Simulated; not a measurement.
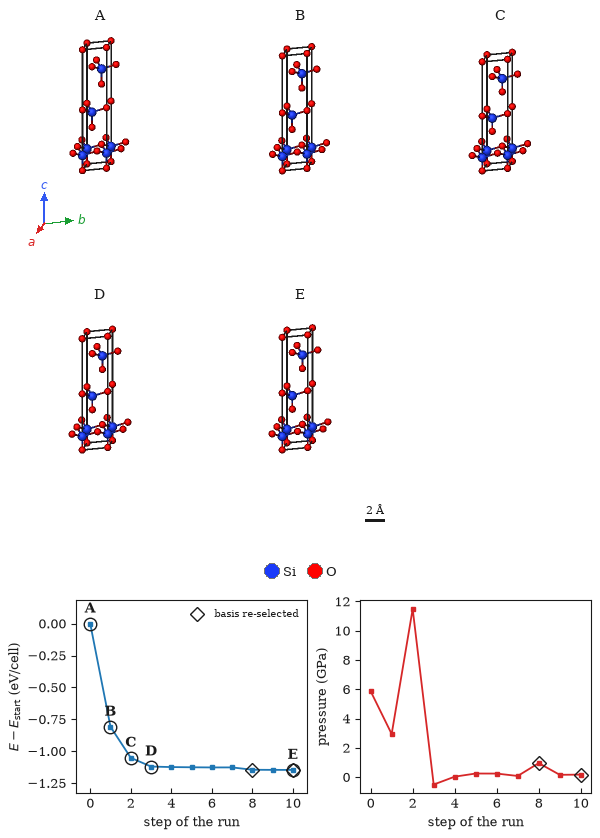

Frames of a relaxation of a crystal of SiO2 (a generated structure, set up in R3m) (coarse preliminary run), marked on the history of the run. Style: ball-and-stick. Shown: the conventional cell (3 times the calculation's cell), slightly off an axis. Lengths and directions refer to the drawn axes.

The calculation used DFT PBE+D3(BJ), scalar-relativistic, plane waves, PAW. Set-up: plane-wave cutoff 420 eV; k-point mesh 6 × 6 × 6; occupations gaussian; smearing width 0.1 eV; no spin polarisation; cell and atoms relaxed; force threshold 0.04 eV/Å; at most 70 steps.

Q: Describe the path.

A: After 8 accepted moves (10 points after the start) the energy has fallen by 1.146 eV per cell of the calculation. Largest force component: 8.5 eV/Å at the start, 0.0065 eV/Å at the end. The pressure goes from 5.87 to 0.17 GPa. The SCF was repeated twice at an unchanged geometry on a basis and grid sized afresh for the cell, which shifted the energy by 18.5 meV per cell of the calculation at most. The largest move relative to the cell is that of the Si atom, 0.055 Å along −c. Largest moves by element: Si 0.055 Å, O 0.044 Å. Cell: a = b 2.765 → 2.925 Å (+5.8 %), c 13.532 → 12.607 Å (−6.8 %). Volume +4.2 %. Near-neighbour distances that change, for instance: O–Si 1.697 → 1.516 Å, O–Si 1.697 → 1.804 Å. The space group stays R3m (No. 160). The run took 17 s on 1 thread of AMD EPYC 7R43 64-Core Processor (Zen 3) (shared host), peak memory 0.35 GiB. Energy changes below include the shifts from bases selected anew. From step 0 to 1: an O atom moves most (0.02 Å), volume −0.2 %, energy −0.808 eV per cell of the calculation. From step 1 to 2: the Si atom moves most (0.03 Å), volume −0.1 %, energy −0.243 eV per cell of the calculation. From step 2 to 3: an O atom moves most (0.02 Å), volume +3.3 %, energy −68.6 meV per cell of the calculation. From step 3 to 10: the Si atom moves most (0.02 Å), volume +1.3 %, energy −26.4 meV per cell of the calculation.

| step | E − E(0), meV/atom | largest force component, eV/Å | pressure, GPa | volume, Å³/atom | note |
| --- | --- | --- | --- | --- | --- |
| 0 | 0.00 | 8.4615 | 5.87 | 9.955 |  |
| 1 | -269.40 | 5.0060 | 2.95 | 9.931 |  |
| 2 | -350.45 | 2.8537 | 11.49 | 9.918 |  |
| 3 | -373.33 | 0.7463 | -0.51 | 10.245 |  |
| 4 | -374.66 | 0.3046 | 0.03 | 10.253 |  |
| 5 | -375.23 | 0.1024 | 0.25 | 10.292 |  |
| 6 | -375.64 | 0.0186 | 0.24 | 10.320 |  |
| 7 | -375.56 | 0.0095 | 0.08 | 10.347 |  |
| 8 | -381.72 | 0.0134 | 0.96 | 10.347 | same geometry, new basis |
| 9 | -382.00 | 0.0063 | 0.16 | 10.377 |  |
| 10 | -382.13 | 0.0065 | 0.17 | 10.377 | same geometry, new basis |
